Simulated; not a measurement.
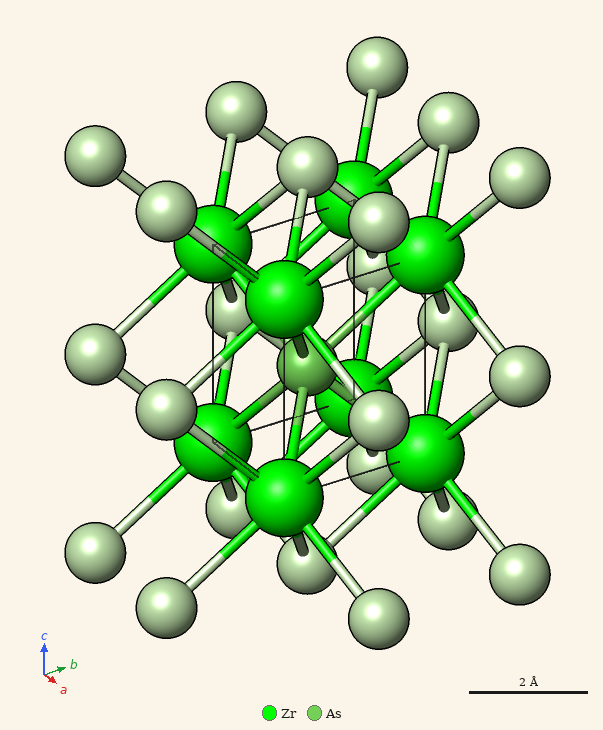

The image is a ball-and-stick drawing of a crystal, viewed slightly off an axis. The frame is the conventional unit cell; atoms at its boundary are shown with their periodic copies. Every bond is drawn to its end, so some atoms lie outside the box, in fainter colours. Cell: a = 3.69 Å, b = 3.69 Å, c = 3.52 Å, α = 90.00°, β = 90.00°, γ = 120.00°.

The initial geometry was a structure type filled with these elements by a generator (whether the compound takes this form wasn't checked). Earlier steps of the study, as a rule a relaxation of our own, may have changed the cell and positions, so they can lie some per cent off the listed ones. It was the input of a calculation with the program.

Summary of the structure:

The formula is ZrAs. Its lattice is primitive hexagonal, its space group P-6m2 (No. 187). The arrangement is known as tungsten carbide (WC) type. There are 2 atoms in the cell: 1 Zr, 1 As. The Zr atoms are each bonded to six As in a trigonal prismatic arrangement at about 2.8 Å. Each As atom has six Zr in a trigonal prismatic arrangement at about 2.8 Å around it. Some metal-metal contacts may not be counted. The bonds build a three-dimensional framework.

The numbers come from DFT r2SCAN, scalar-relativistic, plane waves, PAW, using a plane-wave cutoff of 500 eV, a 10×10×10 sampling of the Brillouin zone, Gaussian smearing of 0.05 eV, no spin polarisation.

Classify it as metallic or gapped, with the value.

No gap: in this calculation bands cross the Fermi level.

What does a Bader analysis give?

Zr +1.55 e; As -1.55 e.

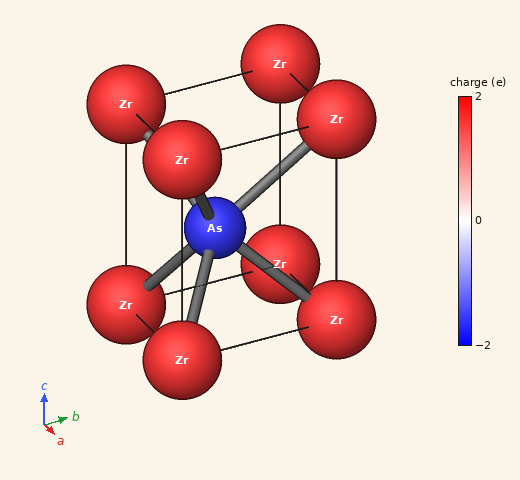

The atoms coloured by those charges. The run's cell of 2 atoms is drawn.

Does this geometry sit at a stationary point of the energy?

Yes. All forces vanish to within 0.01 eV/Å. The pressure is 0.0 GPa, close to zero.

Cost: the r2SCAN single point behind this (2 atoms in its input) took 32 s (wall time) on 2 threads of Arm Neoverse V2, with a peak memory of 0.5 GiB. Command: `dft run input.yaml --threads 2 --pin off --max-ram 2662MiB --backend cpu --events-out ev --progress --plain --runs-dir out`. The host was shared, and the program was a development build.
